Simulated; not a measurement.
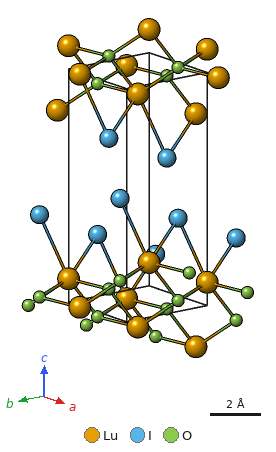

Starting structure of solid LuIO (built on the CrClO-59 type type). The picture is a ball-and-stick view of the cell of the calculation, seen from a free direction.

All numbers below come from DFT, r2SCAN+rVV10, plane waves, PAW.

Input
```yaml
crystal:
  lattice:
    - [3.8286738662, 0.0, 0.0]
    - [0.0, 4.0910462142, 0.0]
    - [0.0, 0.0, 9.7207415039]
  atoms:
    - { symbol: Lu, position: [0.0, 0.0, 0.0996891479] }
    - { symbol: Lu, position: [0.5, 0.5, 0.9003108521] }
    - { symbol: I, position: [0.0, 0.5, 0.6677127406] }
    - { symbol: I, position: [0.5, 0.0, 0.3322872594] }
    - { symbol: O, position: [0.5, 0.0, 0.9792673187] }
    - { symbol: O, position: [0.0, 0.5, 0.0207326813] }
kpoints:
  mp_grid: { grid: [6, 6, 4] }
hamiltonian:
  xc: r2scan
  dispersion: rvv10
scf:
  occupations: { method: fermi_dirac, width: 0.03 }
relax:
  f_tol: 0.01
  cell: {}
  max_steps: 120
```

Launched with:
```bash
dft run input.yaml --threads 2 --pin off --max-ram 2211MiB --backend cpu --events-out ev --progress --plain --runs-dir out
```

Predict the outcome.

Answer. Over 4 accepted moves (5 points after the start) the energy falls by 0.9 meV per atom. Largest force component: 0.1 eV/Å at the start, 0.0023 eV/Å at the end. The pressure goes from 0.65 to 0.00 GPa. The SCF was repeated once at an unchanged geometry on a basis and grid sized afresh for the cell, which shifted the energy by less than 0.05 meV per atom at most. The largest moves relative to the cell, 0.034 Å, are those of I3 and I4. I3 goes along −c. Largest moves by element: I 0.034 Å, Lu 0.011 Å, O 0.005 Å. The drawn cell changes as follows: a 3.829 → 3.851 Å (+0.6 %), b 4.091 → 4.095 Å (+0.1 %), c 9.721 → 9.637 Å (−0.9 %); the volume changes by −0.2 %. Among the contacts that change: Lu1–O5 2.244 → 2.256 Å, Lu1–Lu2 3.407 → 3.417 Å, Lu1–I4 2.963 → 2.973 Å. The space group stays Pmmn (No. 59).

Step by step:

```json
{"step": "0", "E − E(0), meV/atom": "0.00", "largest force component, eV/Å": "0.0998", "pressure, GPa": "0.65", "volume, Å³/atom": "25.376", "note": ""}
{"step": "1", "E − E(0), meV/atom": "-0.64", "largest force component, eV/Å": "0.0940", "pressure, GPa": "-0.27", "volume, Å³/atom": "25.305", "note": ""}
{"step": "2", "E − E(0), meV/atom": "-0.86", "largest force component, eV/Å": "0.0192", "pressure, GPa": "-0.07", "volume, Å³/atom": "25.390", "note": ""}
{"step": "3", "E − E(0), meV/atom": "-0.89", "largest force component, eV/Å": "0.0125", "pressure, GPa": "0.00", "volume, Å³/atom": "25.339", "note": ""}
{"step": "4", "E − E(0), meV/atom": "-0.90", "largest force component, eV/Å": "0.0024", "pressure, GPa": "0.00", "volume, Å³/atom": "25.329", "note": ""}
{"step": "5", "E − E(0), meV/atom": "-0.89", "largest force component, eV/Å": "0.0023", "pressure, GPa": "0.00", "volume, Å³/atom": "25.329", "note": "same geometry, new basis"}
```

Final geometry:

```xyz
6
Lattice="3.8507 0.0000 0.0000 0.0000 4.0955 0.0000 0.0000 0.0000 9.6368" Properties=species:S:1:pos:R:3 pbc="T T T"
Lu    3.8507    0.0000    0.9714
Lu    1.9253    2.0477    8.6655
I     3.8507    2.0477    6.4007
I     1.9253    0.0000    3.2362
O     1.9253    0.0000    9.4324
O     3.8507    2.0477    0.2045
```

The end point in the same view:

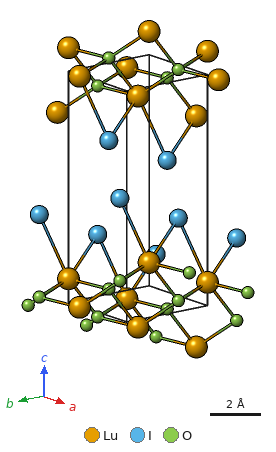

The r2SCAN+rVV10 relaxation behind this (6 atoms in its input) took 7.3 min on 2 threads of Intel Xeon at 2.5 GHz (Skylake/Cascade Lake), with a peak memory of 1.1 GiB. The host was shared, and the program was a development build.
